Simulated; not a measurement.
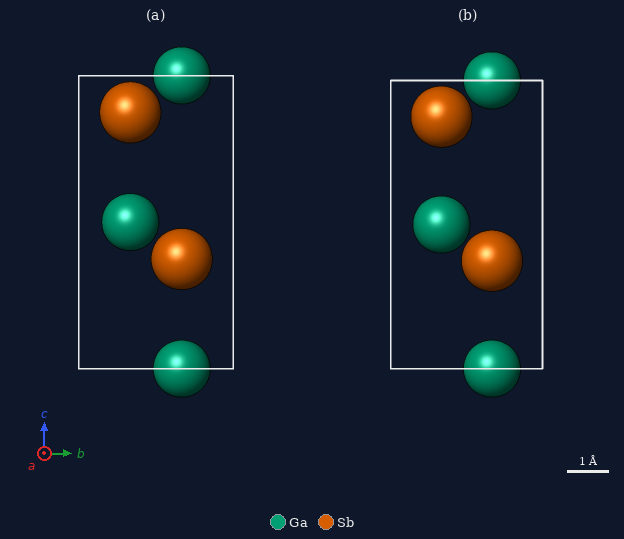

The structure of a crystal of GaSb (built on the wurtzite type) before (left) and after (right) a relaxation, at one scale.

A spheres-only model of the cell of the calculation, seen along the a axis.

Level of theory: DFT, PBEsol, plane waves, PAW.

The input:
```yaml
crystal:
  lattice:
    - [4.3838720294, 0.0, 0.0]
    - [-2.1919360147, 3.7965445444, 0.0]
    - [0.0, 0.0, 7.2160496824]
  atoms:
    - { symbol: Ga, position: [0.3333333333, 0.6666666667, 0.0004749446] }
    - { symbol: Ga, position: [0.6666666667, 0.3333333333, 0.5004749446] }
    - { symbol: Sb, position: [0.3333333333, 0.6666666667, 0.3745250554] }
    - { symbol: Sb, position: [0.6666666667, 0.3333333333, 0.8745250554] }
kpoints:
  mp_grid: { grid: [6, 6, 4] }
hamiltonian:
  xc: pbesol
scf:
  occupations: { method: fermi_dirac, width: 0.02 }
relax:
  f_tol: 0.005
  cell: {}
```

Launched with:
```bash
dft run input.yaml --threads 2 --pin off --max-ram 2211MiB --backend cpu --events-out ev --progress --plain --runs-dir out
```

> Describe what moved and what it gained.

The energy falls by 11.1 meV per atom in 3 accepted moves (4 points after the start). Largest force component: 0.0072 eV/Å at the start, 0.0032 eV/Å at the end. The pressure goes from −2.30 to 0.00 GPa. The SCF was repeated once at an unchanged geometry on a basis and grid sized afresh for the cell, which shifted the energy by 0.3 meV per atom at most. The atoms keep their places relative to the cell (all moves are under 0.005 Å). Cell: a = b 4.384 → 4.309 Å (−1.7 %), c 7.216 → 7.095 Å (−1.7 %). Volume −5.0 %. Some distances before and after: Ga1–Sb3 2.699 → 2.654 Å, Ga1–Sb4 2.689 → 2.644 Å. The space group stays P6_3mc (No. 186). The run took 29 s on 2 threads of Arm Neoverse N1 (shared host), peak memory 0.39 GiB.
